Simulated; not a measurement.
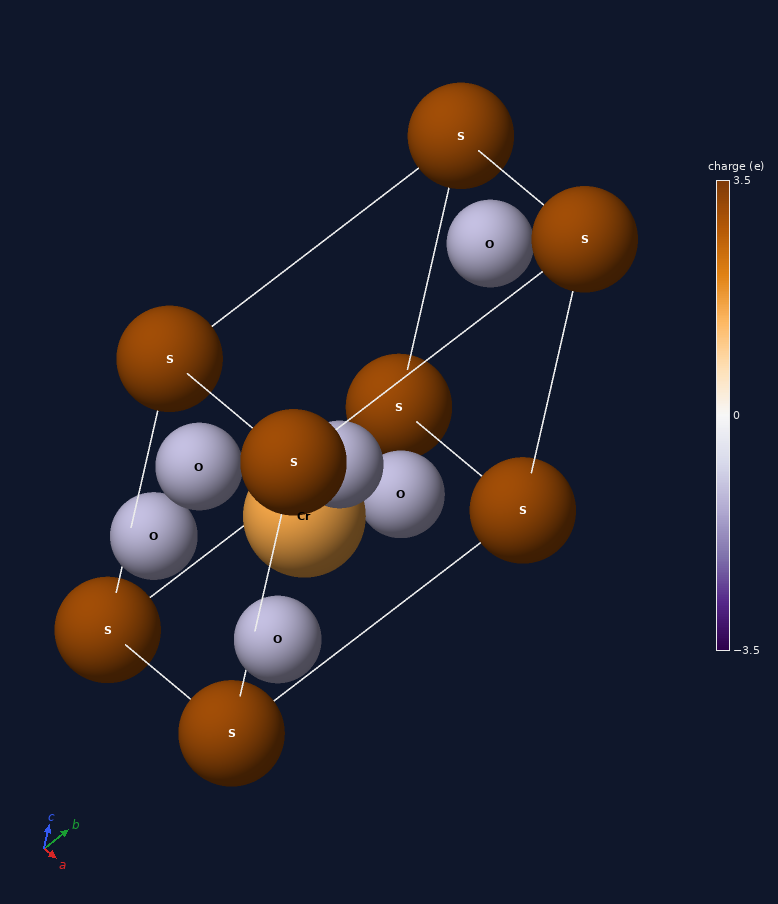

We look at a spheres-only model of the crystal slightly off an axis. Lines trace the edges of the simulation cell. The atoms of this CrSO4 cell are coloured by their Bader charge.

Results below were computed with DFT, PAW plane waves, PBE; the settings were E_cut = 420 eV, an 8×8×8 k-point grid, Fermi-Dirac smearing of 0.1 eV, no spin polarisation (a spin-restricted run, not always the ground state). The pressure of the cell is 58 GPa.

Summarise the charge transfer.

Most positive: S; most negative: O. Charges: about Cr +1.6 e; S +3.1 e; O -1.2 e.

Where the cell comes from: a generated cell, made by putting these elements into a known structure type (the compound may or may not exist in this form). No relaxation was applied. It was the input of a calculation with the program.

At this level of theory the cell isn't at rest (compressed, at 58 GPa and force components up to 4.6 eV/Å), so its distances can differ from those at equilibrium, the more so the softer the solid.

Cost: the run behind this (6 atoms in its input) took 70 s (wall time) on one thread (processor not recorded). The program was a development build.
